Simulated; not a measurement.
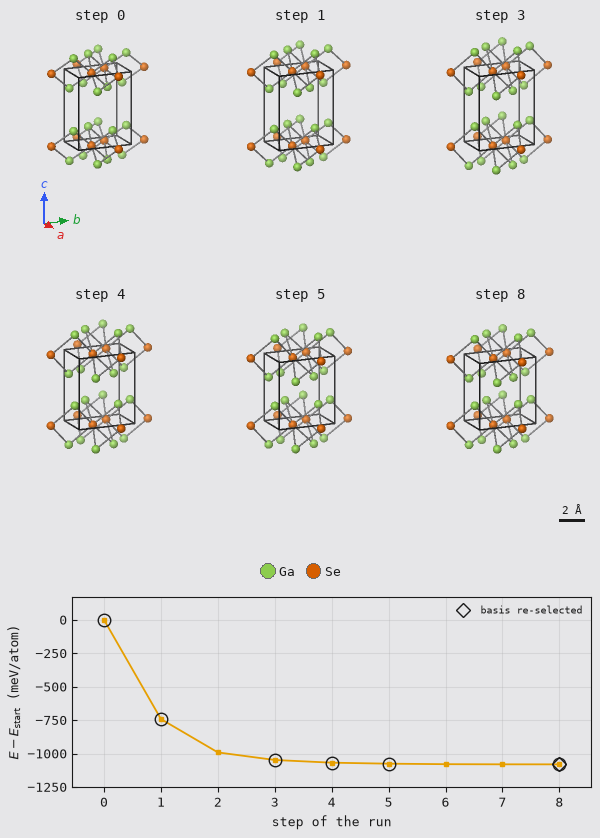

Frames of a relaxation of solid Ga3Se (a generated structure, set up in P-31m) (coarse preliminary run), marked on the history of the run. Style: ball-and-stick. Shown: the cell of the calculation, slightly off an axis.

All numbers below come from DFT PBE, scalar-relativistic, plane waves, PAW. (plane-wave cutoff 420 eV; k-point mesh 3 × 3 × 4; occupations gaussian; smearing width 0.1 eV; no spin polarisation; cell and atoms relaxed; force threshold 0.04 eV/Å; at most 70 steps)

Question: What happens along the run?

Answer: The largest moves relative to the cell, 0.61 Å, are those of Ga atoms. Se stays in place. The volume changes by +3.9 %, with a = b 5.781 → 6.158 Å (+6.5 %), c 5.980 → 5.473 Å (−8.5 %). Near-neighbour distances that change, for instance: Ga–Se 2.287 → 2.752 Å. Bond angles that change, for instance: Se–Ga–Se 93.7° → 80.5°, Ga–Se–Ga 86.3° → 99.5°, Ga–Se–Ga 89.7° → 83.7°. The space group stays P-31m (No. 162). Over 7 accepted moves (8 points after the start) the energy falls by 1080 meV per atom. The largest force component goes from 4.4 to 0.033 eV/Å. Pressure: 28.51 GPa at the start and −0.13 GPa at the end. At 1 point the geometry stayed and the basis and grid were re-selected for the new cell (energy shift of 0.2 meV per atom at most each time). The run took 40 s on 1 thread of Intel(R) Xeon(R) 6975P-C (Granite Rapids), with other jobs on the host, peak memory 0.56 GiB. Energy changes below include the shifts from bases selected anew. From step 0 to 1: Ga atoms move most (0.20 Å), volume +8.0 %, energy −742 meV per atom. From step 1 to 3: Ga atoms move most (0.31 Å), volume +3.3 %, energy −306 meV per atom. From step 3 to 4: Ga atoms move most (0.10 Å), volume −4.2 %, energy −20.1 meV per atom. From step 4 to 5: Ga atoms move most (0.07 Å), volume −5.0 %, energy −7.5 meV per atom. From step 5 to 8: Ga atoms move most (0.12 Å), volume +2.2 %, energy −5.0 meV per atom.

| step | E − E(0), meV/atom | largest force component, eV/Å | pressure, GPa | volume, Å³/atom | note |
| --- | --- | --- | --- | --- | --- |
| 0 | 0.00 | 4.4334 | 28.51 | 21.636 |  |
| 1 | -741.93 | 1.9863 | 10.60 | 23.369 |  |
| 2 | -991.05 | 0.8129 | 3.47 | 23.312 |  |
| 3 | -1047.72 | 0.2267 | -0.08 | 24.148 |  |
| 4 | -1067.85 | 0.0688 | -0.82 | 23.128 |  |
| 5 | -1075.38 | 0.1953 | 0.13 | 21.979 |  |
| 6 | -1079.06 | 0.0286 | 0.05 | 22.218 |  |
| 7 | -1080.13 | 0.0332 | -0.13 | 22.469 |  |
| 8 | -1080.35 | 0.0332 | -0.13 | 22.469 | same geometry, new basis |
